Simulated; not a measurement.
**Geometry relaxation, with input and output: GeSi₅ (part 2 of 2)**

The same run, continued: GeSi₅ (P-62m, 6 atoms in the cell); DFT PBE, scalar-relativistic, plane waves, PAW, no spin polarisation; cutoff 420 eV, 12×12×10 k-mesh, Gaussian smearing of 0.1 eV. The structure was made by a generator, so it may or may not be a known phase.

Geometry of the input (Å; fractional positions):
```
4.9859  -0.0000  0.0000
-2.4930  4.3179  0.0000
0.0000  0.0000  4.3178
Si 0.3688  0.3688  0.0000
Si 0.0000  0.6312  0.0000
Si 0.6312  0.0000  0.0000
Si 0.6667  0.3333  0.5000
Si 0.3333  0.6667  0.5000
Ge 0.0000  0.0000  0.5000
```

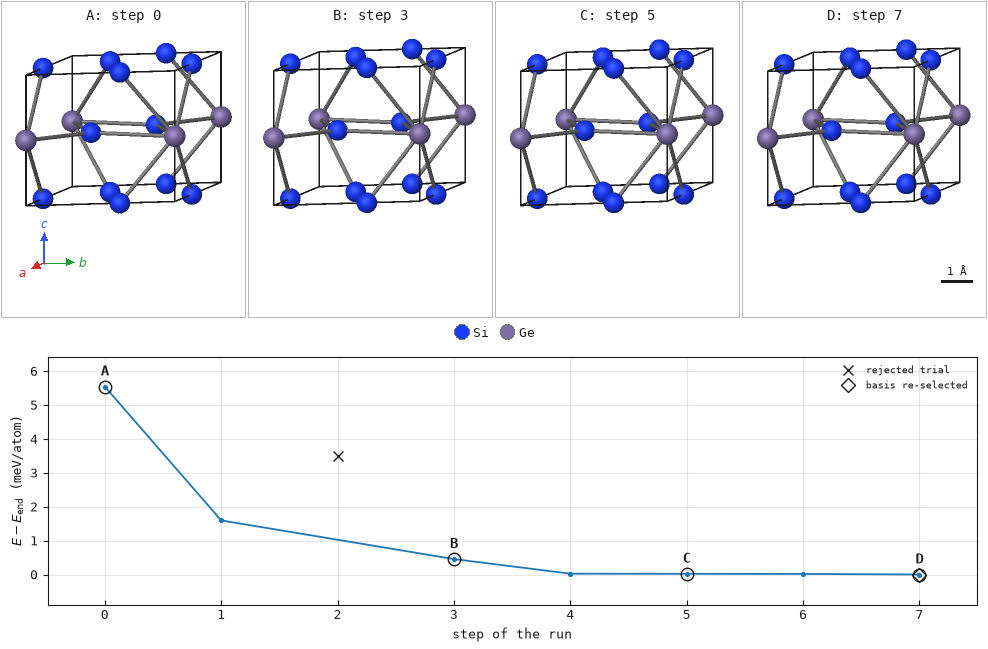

Frames of the relaxation (ball-and-stick view of the cell of the calculation, seen slightly off an axis) above the curves, on which the letters mark them (the first geometry is step 0 here and step 1 in the log).

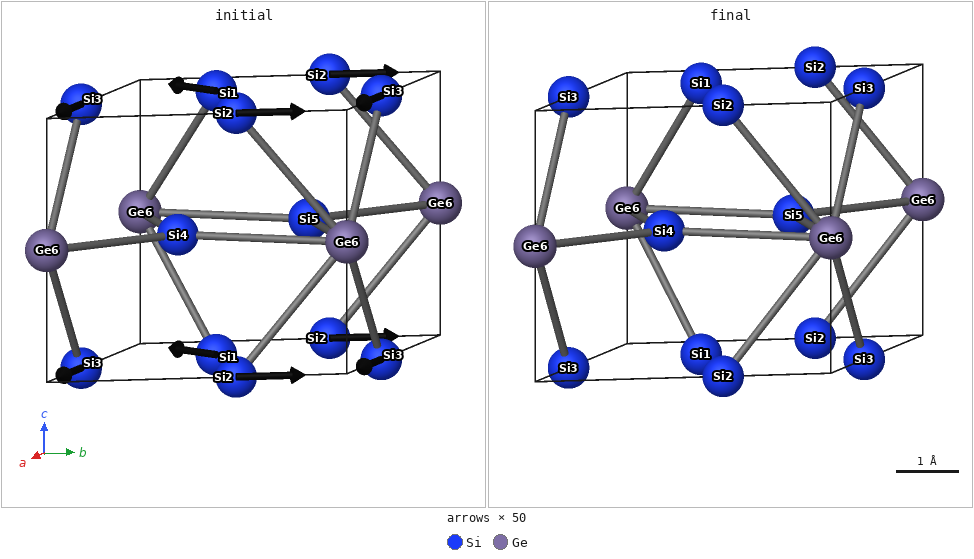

Before (left) and after (right) the relaxation, at one scale (ball-and-stick view of the cell of the calculation, seen slightly off an axis). The black arrows give the displacements (without the part carried along by the change of the cell), magnified 50 times. The largest moves relative to the cell, 0.023 Å, are those of Si1, Si2 and Si3. Ge stays in place. The drawn cell changes as follows: a = b 4.986 → 4.910 Å (−1.5 %), c 4.318 → 4.436 Å (+2.7 %); the volume changes by −0.4 %. Among the contacts that change: Si4–Ge6 2.879 → 2.835 Å, Si1–Ge6 2.836 → 2.849 Å. Among the angles that change: Ge6–Si3–Ge6 99.2° → 102.3°. The space group stays P-62m (No. 189). Over 6 geometry steps the energy falls by 5.5 meV per atom. The largest force component goes from 0.0099 to 0.00057 eV/Å. The pressure goes from 0.07 to 0.00 GPa. The line search rejected the trial step at point 2 (counted from 0) and went back. A last SCF at the same geometry on a re-selected plane-wave basis shifts the energy by next to nothing (0.0 meV per atom). (Atoms are counted from 1 in the order of the input.)

```
basis re-selected at this cell: Δ(F+E_penalty+E_count) = -1.015e-4 eV, ΔP = +0.003 GPa vs the last step (what re-selecting the basis moved, of the pressure what is left beyond the Pulay correction that the steps carried, after the strain that the cell walked since its last selection, with what the two solves' SCF thresholds leave and, on support functions, any second-order correction that the steps lacked; it is no measure of the basis error at this ecutwfc). This SCF's stress stands 2.59e-2 GPa from its target on what of the cell is left free (relax.cell.stress_tol is 5.00e-2 GPa) and its largest allowed force component is 5.70e-4 eV/Å (relax.f_tol is 1.00e-2 eV/Å): within both
SCF converged after 5 iterations
Free energy (F): -7470.886835 eV
Harris-Foulkes:  -7470.886835 eV  (|F-HF|=2.00e-11)
Internal energy: -7470.877210 eV  (E = F + TS)
E sigma→0 (E₀):  -7470.882022 eV
Entropy (-TS):   -0.009625 eV (-1.604 meV/atom)
Fermi energy:    10.580383 eV
--- Per-component energies (eV) ---
  E_band       = -21.337864
  E_kinetic    = 312.676334
  E_local      = -2654.225538  (includes V_loc(G=0)·N_el)
  E_nonlocal   = 543.104602
  E_hartree    = 1198.155959
  E_xc         = -354.961937
  E_vxc        = -302.693619  (∫ρ·V_xc dr)
  E_paw        = -4577.265990  (= ΣΔE_a)
  E_vpaw       = -316.512092  (= ΣTr[D̂ρ^β])
  E_aug_tail   = 0.000410  (compensation charges beyond the density's cutoff)
  E_ewald      = -1938.361051
  E_smearing   = -0.009625  (= −TS)
  E_closure    = -0.000000  (closes the sum)
  Σ components = -7470.886835   (vs F -7470.886835, Δ=0.00e0)
--- Forces (eV/Å), atoms counted from 1 ---
  atom   1  Si     0.00028512     0.00049384    -0.00000000
  atom   2  Si     0.00028512    -0.00049384    -0.00000000
  atom   3  Si    -0.00057024     0.00000000    -0.00000000
  atom   4  Si     0.00000000    -0.00000000     0.00000000
  atom   5  Si     0.00000000    -0.00000000     0.00000000
  atom   6  Ge     0.00000000    -0.00000000     0.00000000
  max |Σ_I F_I| component: 3.19e-17 eV/Å
--- Stress (GPa, compression-positive) ---
       -0.006508      -0.000000       0.000000
       -0.000000      -0.006508      -0.000000
        0.000000      -0.000000       0.025893
  P = ⅓ Tr σ = 0.0043 GPa (0.043 kbar)
--- Band table (eV; the first three rows and the last of 114) ---
  k-point 0: bands = ["-14.1798", "-14.1798", "-14.1699", "-14.1687", "-14.1687", "-3.4892", "3.0955", "3.6545", "4.1647", "4.1815", "4.1815", "4.6436", "5.5773", "5.5773", "10.5158", "10.8203", "11.0326", "11.0326", "11.3307", "11.3307", "11.5010", "11.5010", "11.5133"]
  k-point 1: bands = ["-14.1798", "-14.1798", "-14.1697", "-14.1688", "-14.1688", "-3.4152", "2.3130", "3.7257", "4.1947", "4.2536", "4.2536", "5.5939", "5.6487", "5.6487", "9.3579", "9.9112", "9.9112", "10.2917", "10.9147", "10.9147", "12.0965", "12.6612", "12.6612"]
  k-point 2: bands = ["-14.1798", "-14.1798", "-14.1690", "-14.1690", "-14.1690", "-3.1934", "1.1699", "3.9390", "4.3793", "4.4693", "4.4693", "5.8623", "5.8623", "7.1401", "8.1863", "8.7415", "8.7415", "9.1074", "9.9731", "9.9731", "13.6178", "14.1677", "14.1677"]
  k-point 113: bands = ["-14.1792", "-14.1792", "-14.1700", "-14.1700", "-14.1663", "0.7166", "0.7755", "0.7755", "1.0232", "1.0232", "1.9073", "8.5019", "8.8804", "8.8804", "9.0580", "9.0580", "9.0928", "14.6758", "14.6758", "14.7627", "14.7627", "15.0097", "15.1806"]
--- Relaxed structure (7 steps of the walk, 6 accepted, 1 SCFs on fresh bases) ---
  F+E_penalty+E_count = -7470.88683500 eV   max|allowed force component| = 5.702e-4 eV/Å   (the final SCF, on the basis selected at the relaxed cell)
  cell:  # Å, volume = 92.6019 Å³
    - [4.909723590754413, -2.8775925002550878e-9, 6.516178482775903e-28]
    - [-2.4548617928851386, 4.251945356591872, -9.628399891801673e-19]
    - [-3.585187144658643e-33, -9.628179825706884e-19, 4.435831486090815]
  atoms:
    - { symbol: Si, position: [0.36405332211862335, 0.3640533221186233, 8.792673415195559e-20] }
    - { symbol: Si, position: [5.551115123125783e-17, 0.6359466778813768, -8.792673421146154e-20] }
    - { symbol: Si, position: [0.6359466778813767, -1.4084807540489022e-19, 5.950637557688348e-29] }
    - { symbol: Si, position: [0.6666666666666669, 0.33333333333333337, 0.5000000000000001] }
    - { symbol: Si, position: [0.33333333333333337, 0.6666666666666667, 0.5000000000000001] }
    - { symbol: Ge, position: [8.448012274008755e-20, -5.574157323056853e-20, 0.5000000000000001] }
```

### Trajectory as extended XYZ (Å, eV, eV/Å), 8 frames, from step=1 to step=8
```
6
Lattice="4.9859 0.0000 0.0000 -2.4930 4.3179 0.0000 0.0000 0.0000 4.3178" Properties=species:S:1:pos:R:3:forces:R:3 step=1 energy=-7470.85358 pressure_GPa=0.07
Si    0.9194    1.5925    0.0000   -0.0049  -0.0085   0.0000
Si   -1.5735    2.7254    0.0000   -0.0049   0.0085   0.0000
Si    3.1471    0.0000    0.0000    0.0099   0.0000   0.0000
Si    2.4930    1.4393    2.1589    0.0000   0.0000   0.0000
Si    0.0000    2.8786    2.1589    0.0000   0.0000   0.0000
Ge    0.0000    0.0000    2.1589    0.0000   0.0000   0.0000
6
Lattice="4.9366 0.0000 0.0000 -2.4683 4.2752 0.0000 0.0000 0.0000 4.3777" Properties=species:S:1:pos:R:3:forces:R:3 step=2 energy=-7470.87726 pressure_GPa=0.33
Si    0.9053    1.5681    0.0000   -0.0076  -0.0132   0.0000
Si   -1.5629    2.7071    0.0000   -0.0076   0.0132   0.0000
Si    3.1259    0.0000    0.0000    0.0153   0.0000   0.0000
Si    2.4683    1.4251    2.1888    0.0000   0.0000   0.0000
Si    0.0000    2.8501    2.1888    0.0000   0.0000   0.0000
Ge    0.0000    0.0000    2.1888    0.0000   0.0000   0.0000
6
Lattice="4.8930 0.0000 0.0000 -2.4465 4.2375 0.0000 0.0000 0.0000 4.5366" Properties=species:S:1:pos:R:3:forces:R:3 step=3 energy=-7470.86579 pressure_GPa=-1.42 accepted=F
Si    0.8800    1.5242    0.0000    0.0103   0.0178   0.0000
Si   -1.5665    2.7132    0.0000    0.0103  -0.0178   0.0000
Si    3.1330    0.0000    0.0000   -0.0206   0.0000   0.0000
Si    2.4465    1.4125    2.2683    0.0000   0.0000   0.0000
Si    0.0000    2.8250    2.2683    0.0000   0.0000   0.0000
Ge    0.0000    0.0000    2.2683    0.0000   0.0000   0.0000
6
Lattice="4.8865 0.0000 0.0000 -2.4433 4.2318 0.0000 0.0000 0.0000 4.4551" Properties=species:S:1:pos:R:3:forces:R:3 step=4 energy=-7470.88411 pressure_GPa=0.34
Si    0.8861    1.5348    0.0000   -0.0017  -0.0029   0.0000
Si   -1.5572    2.6971    0.0000   -0.0017   0.0029   0.0000
Si    3.1143    0.0000    0.0000    0.0034   0.0000   0.0000
Si    2.4433    1.4106    2.2275    0.0000   0.0000   0.0000
Si    0.0000    2.8212    2.2275    0.0000   0.0000   0.0000
Ge    0.0000    0.0000    2.2275    0.0000   0.0000   0.0000
6
Lattice="4.9087 0.0000 0.0000 -2.4544 4.2511 0.0000 0.0000 0.0000 4.4315" Properties=species:S:1:pos:R:3:forces:R:3 step=5 energy=-7470.88669 pressure_GPa=0.12
Si    0.8936    1.5477    0.0000   -0.0002  -0.0004   0.0000
Si   -1.5608    2.7034    0.0000   -0.0002   0.0004   0.0000
Si    3.1216    0.0000    0.0000    0.0004   0.0000   0.0000
Si    2.4544    1.4170    2.2157    0.0000   0.0000   0.0000
Si    0.0000    2.8341    2.2157    0.0000   0.0000   0.0000
Ge    0.0000    0.0000    2.2157    0.0000   0.0000   0.0000
6
Lattice="4.9102 0.0000 0.0000 -2.4551 4.2523 0.0000 0.0000 0.0000 4.4374" Properties=species:S:1:pos:R:3:forces:R:3 step=6 energy=-7470.88671 pressure_GPa=-0.05
Si    0.8935    1.5476    0.0000    0.0011   0.0018   0.0000
Si   -1.5616    2.7048    0.0000    0.0011  -0.0018   0.0000
Si    3.1232    0.0000    0.0000   -0.0021   0.0000   0.0000
Si    2.4551    1.4174    2.2187    0.0000   0.0000   0.0000
Si    0.0000    2.8349    2.2187    0.0000   0.0000   0.0000
Ge    0.0000    0.0000    2.2187    0.0000   0.0000   0.0000
6
Lattice="4.9097 0.0000 0.0000 -2.4549 4.2519 0.0000 0.0000 0.0000 4.4358" Properties=species:S:1:pos:R:3:forces:R:3 step=7 energy=-7470.88673 pressure_GPa=0.00
Si    0.8937    1.5479    0.0000    0.0003   0.0005   0.0000
Si   -1.5612    2.7040    0.0000    0.0003  -0.0005   0.0000
Si    3.1223    0.0000    0.0000   -0.0006   0.0000   0.0000
Si    2.4549    1.4173    2.2179    0.0000   0.0000   0.0000
Si    0.0000    2.8346    2.2179    0.0000   0.0000   0.0000
Ge    0.0000    0.0000    2.2179    0.0000   0.0000   0.0000
6
Lattice="4.9097 0.0000 0.0000 -2.4549 4.2519 0.0000 0.0000 0.0000 4.4358" Properties=species:S:1:pos:R:3:forces:R:3 step=8 energy=-7470.88684 pressure_GPa=0.00
Si    0.8937    1.5479    0.0000    0.0003   0.0005   0.0000
Si   -1.5612    2.7040    0.0000    0.0003  -0.0005   0.0000
Si    3.1223    0.0000    0.0000   -0.0006   0.0000   0.0000
Si    2.4549    1.4173    2.2179    0.0000   0.0000   0.0000
Si    0.0000    2.8346    2.2179    0.0000   0.0000   0.0000
Ge    0.0000    0.0000    2.2179    0.0000   0.0000   0.0000
```

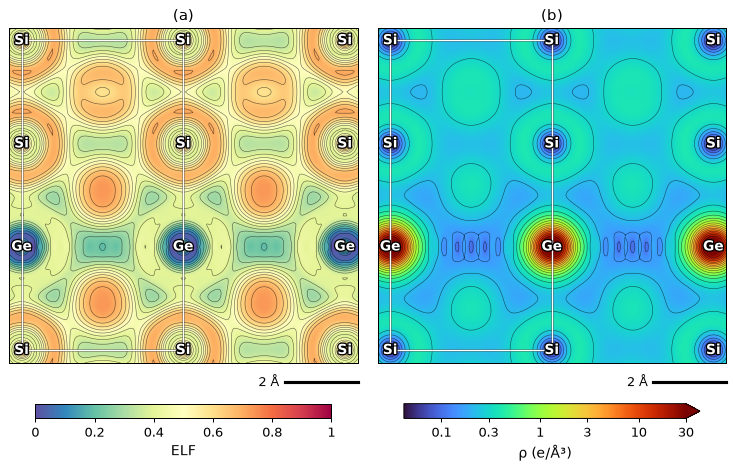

(a) electron localisation function; (b) valence charge density (pseudo) on the (110) plane of the conventional cell. The section cuts through Si and Ge sites. Si–Ge (2.83 Å): ρ is about 0.24 e/Å³ halfway; the ELF peaks at about 0.70 in the valence shell of Si, 0.9 Å from its nucleus, and drops to about 0.40 between the two atoms. Away from the nuclei the density in this plane falls to 0.1 e/Å³ at its lowest. The fields are those of the smooth PAW valence density.

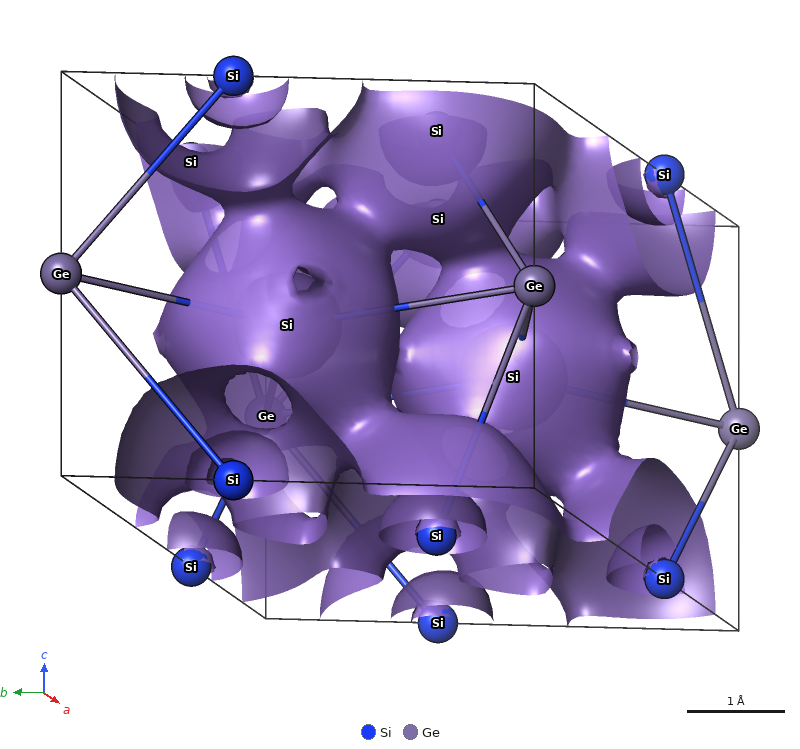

Isosurface of the electron localisation function at 0.5 (purple), seen at an oblique angle. Only the valence region is drawn (cores and ρ < 0.01 e/Å³ removed). Sticks mark near contacts. The outline is the cell set on symmetry axes. Values along some short contacts: Si–Ge (2.83 Å): the ELF peaks at about 0.70 in the valence shell of Si, 0.9 Å from its nucleus, and drops to about 0.40 between the two atoms.

The PBE cell relaxation behind this (6 atoms in its input) took 5.9 min of wall time on one thread of AMD EPYC (Zen 3), with a peak memory of 0.52 GiB. The command was `dft run input.yaml --threads 1 --pin off --max-ram 2560MiB --backend cpu --events-out ev --progress --plain --runs-dir out`. The host was shared, so the time is rough. The program was a development build.
